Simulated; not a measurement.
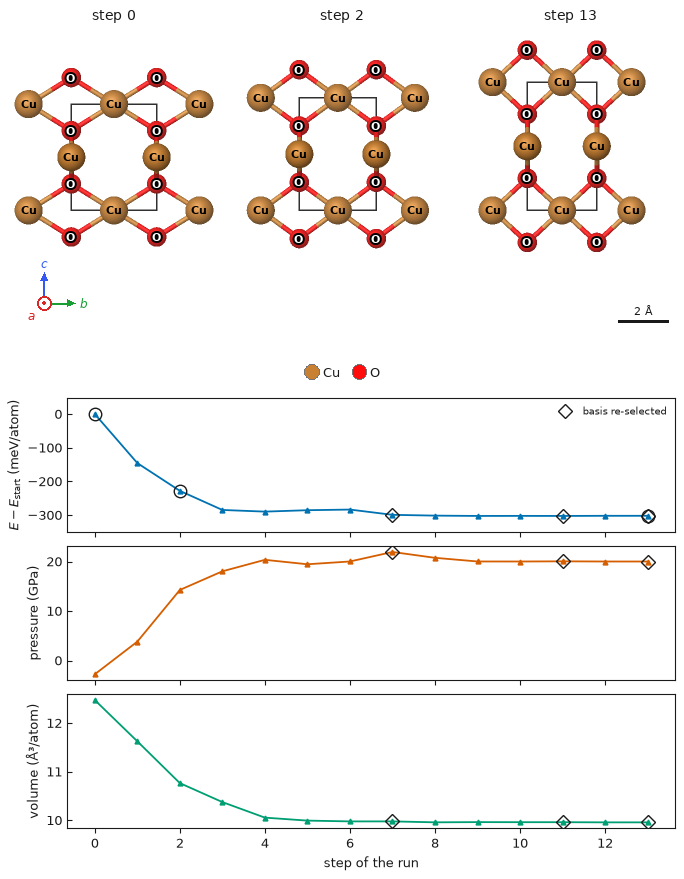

Frames of a relaxation of crystalline CuO (a generated structure, set up in P4_2/mmc), marked on the history of the run. Style: ball-and-stick. Shown: the cell of the calculation, along the a axis.

The run lets cell and atoms move.

Computed with Kohn-Sham DFT of a periodic cell, PBE, built-in PAW.

Input file:
```yaml
crystal:
  lattice:
    - [3.42205097, 0.0, 0.0]
    - [0.0, 3.42205097, 0.0]
    - [0.0, 0.0, 4.26046148]
  atoms:
    - { symbol: Cu, position: [0.0, 0.5, 0.0] }
    - { symbol: Cu, position: [0.5, 0.0, 0.5] }
    - { symbol: O, position: [0.0, 0.0, 0.25] }
    - { symbol: O, position: [0.0, 0.0, 0.75] }
hamiltonian:
  xc: pbe
  pseudopotentials: { kind: paw }
kpoints:
  mp_grid: { grid: [8, 8, 6] }
scf:
  occupations: { method: fermi_dirac, width: 0.05 }
output:
  forces: true
  stress: true
  eigenvalues: true
relax:
  f_tol: 0.01
  max_steps: 40
  cell: { stress_tol: 0.05, p_target: 20.0 }
```

Run as
```bash
dft run input.yaml --threads 2 --pin off --max-ram 5632MiB --backend cpu --events-out ev --progress --plain --runs-dir out
```

**What happens along the run?**

Over 10 accepted moves (13 points after the start) the energy falls by 302 meV per atom. With the target pressure of 20 GPa, the enthalpy E + pV changes by −616 meV per atom. All forces vanish by symmetry, so only the cell relaxes. The pressure goes from −2.77 to 20.00 GPa. At 3 points the geometry stayed and the basis and grid were re-selected for the new cell (energy shift of 15.6 meV per atom at most each time). The atoms keep their places relative to the cell (all moves are under 0.005 Å). The drawn cell changes as follows: a = b 3.422 → 2.784 Å (−18.7 %), c 4.260 → 5.139 Å (+20.6 %); the volume changes by −20.2 %. Some distances before and after: Cu–O 2.015 → 1.894 Å. Bond angles that change, for instance: O–Cu–O 63.8° → 85.4°, O–Cu–O 116.2° → 94.6°, Cu–O–Cu 116.2° → 94.6°. The space group stays P4_2/mmc (No. 131). Cost: 26 s on 2 threads of Arm Neoverse V2, with other jobs on the host, peak memory 0.32 GiB. Energy changes below include the shifts from bases selected anew. From step 0 to 2: volume −13.7 %, energy −228 meV per atom. From step 2 to 13: volume −7.5 %, energy −74.1 meV per atom.
